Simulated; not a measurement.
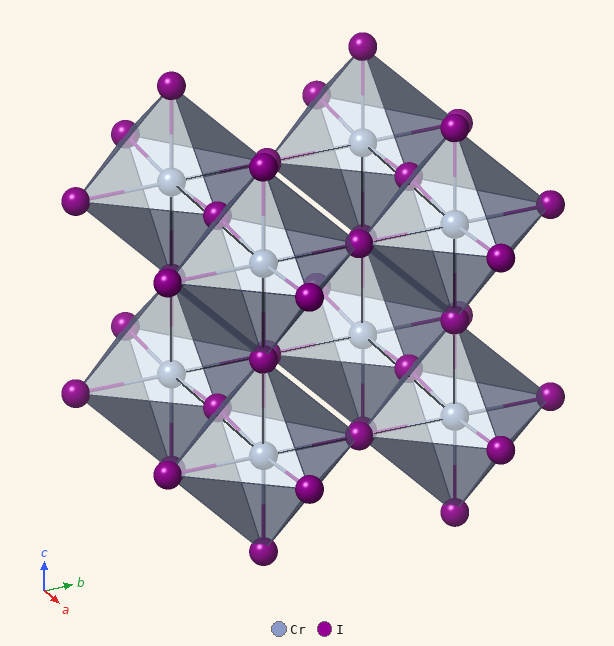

The image is a polyhedral drawing of a crystal, viewed from a general direction. One conventional unit cell is framed, with atoms on its boundary repeated. A few atoms beyond the faces are included.

CrI₃, space group Pmm2 (No. 25), a = 5.55 Å, b = 5.55 Å, c = 5.55 Å, α = 90.00°, β = 90.00°, γ = 90.00°.

Run with an electronic-structure code, DFT PBE, scalar-relativistic, plane waves, PAW and these settings: plane waves to 420 eV, k-point mesh 6×6×6, Gaussian smearing of 0.05 eV, collinear spins. The state is ferromagnetic, in a cell of 4 atoms.

Is it conducting or gapped at this level?

Answer. No gap: in this calculation bands cross the Fermi level.

What pressure does the calculation give for this cell?

Answer. The computed pressure is 0.0 GPa, close to zero.

Origin of the cell: a structure type filled with these elements by a generator (whether the compound takes this form wasn't checked). The cell was then strained or its atoms displaced on purpose. It was run through an electronic-structure code as a DFT input.

Cost: the PBE single point behind this (4 atoms in its input) needed 75 s (wall time) on 2 threads of Arm Neoverse V2, with a peak memory of 0.82 GiB. The host was shared, so the time is rough. The program was a development build.
